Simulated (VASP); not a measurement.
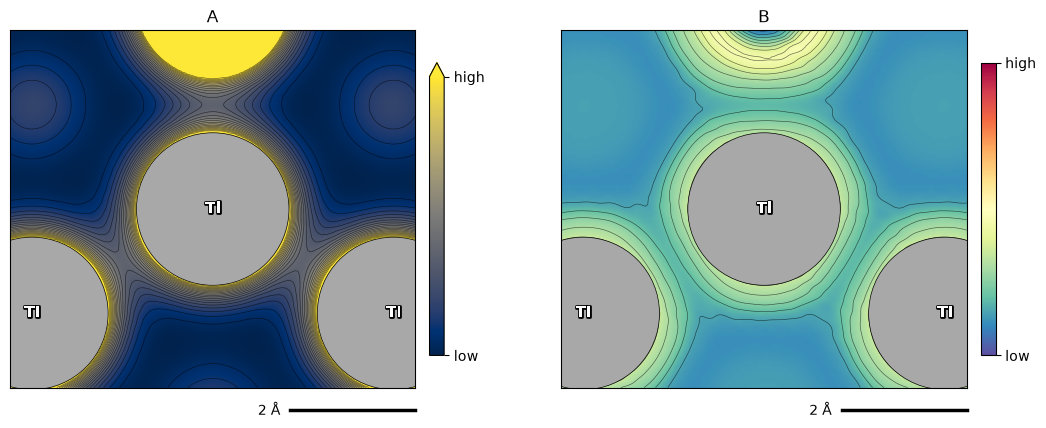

Tl: 2 fields on the (001) plane of the conventional cell, with unlabelled colour scales. Grey discs cover the atomic cores.

Space group P6/mmm; a generated structure, not necessarily the stable one; a base cell at its own volume.

These are results of Kohn-Sham DFT of a periodic cell, RPBE, VASP PAW PBE potentials, recommended in VASP 6.6.1, not measurements.

**Match the panels to the quantities (electron localisation function and valence pseudo-density).**

Panel A: valence pseudo-density. Panel B: electron localisation function. From the grid: Tl–Tl (3.33 Å): ρ at the midpoint is about 0.13 e/Å³; the ELF is about 0.20 at the midpoint (no shared electron pair shows on this line).

Cost: the RPBE single point behind this (3 atoms in its input) took 79 s (wall time) on one MPI rank of Intel Xeon Platinum 8375C (Ice Lake). Command: `mpirun -np 1 vasp_std > vasp.out`. The host was shared with other jobs.
